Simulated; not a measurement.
Consider TiSi.

Input

```
crystal:
  lattice:
    - [0.0, 2.8956929282, 2.8956929282]
    - [2.8956929282, 0.0, 2.8956929282]
    - [2.8956929282, 2.8956929282, 0.0]
  atoms:
    - { symbol: Ti, position: [0.0, 0.0, 0.0], spin: 2.5 }
    - { symbol: Si, position: [0.25, 0.25, 0.25] }
basis:
  ecutwfc: 500
kpoints:
  mp_grid: { grid: [10, 10, 10] }
hamiltonian:
  xc: r2scan
scf:
  occupations: { method: gaussian, width: 0.01 }
  lower_state_search: "off"
output:
  forces: true
  stress: true
  eigenvalues: true
  populations: true
  write_density: true
  write_potential: true
  elf: true
  volumetric_format: npy
magnetization:
  spin_polarized: true
```

Run with:

```sh
dft run input.yaml --threads 1 --pin off --max-ram 2560MiB --backend cpu --events-out ev --progress --plain --runs-dir out
```

Below, planes, directions and counts refer to the conventional cell (a = 5.79 Å, b = 5.79 Å, c = 5.79 Å, α = 90.00°, β = 90.00°, γ = 90.00°).

Space group F-43m; started from the zinc blende prototype, which need not be the ambient phase; the program warned that a starting moment wasn't kept; spin-polarised, but the moments vanished.

Computed with DFT r2SCAN, scalar-relativistic, plane waves, PAW.

**What can the converged valence pseudo-density and electron localisation function tell about the bonding?**

Ti–Si (2.51 Å): ρ at the midpoint is about 0.42 e/Å³; the ELF peaks at about 0.85 in the valence shell of Si, 0.9 Å from its nucleus, and is about 0.70 at the midpoint.

**Does the calculation make it a metal, or give it a gap?**

It is gapped, with a Kohn–Sham gap of 0.34 eV on the k-point mesh (the band edges may lie off the mesh, which would make the gap smaller).

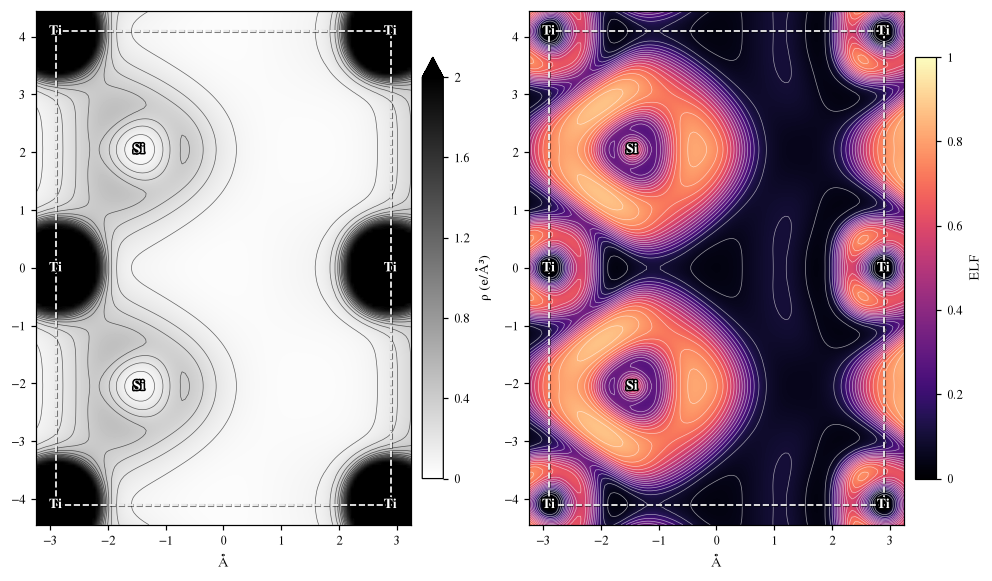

Computed valence pseudo-density and electron localisation function on the (101) plane of the conventional cell, in this order. 

In a PAW calculation such maps are meaningful between the atoms, not at the nuclei.

The r2SCAN single point behind this (2 atoms in its input) took 43 s of wall time on one thread of Intel Xeon Platinum 8259CL (Skylake/Cascade Lake), with a peak memory of 0.56 GiB. The host was shared, and the program was a development build.
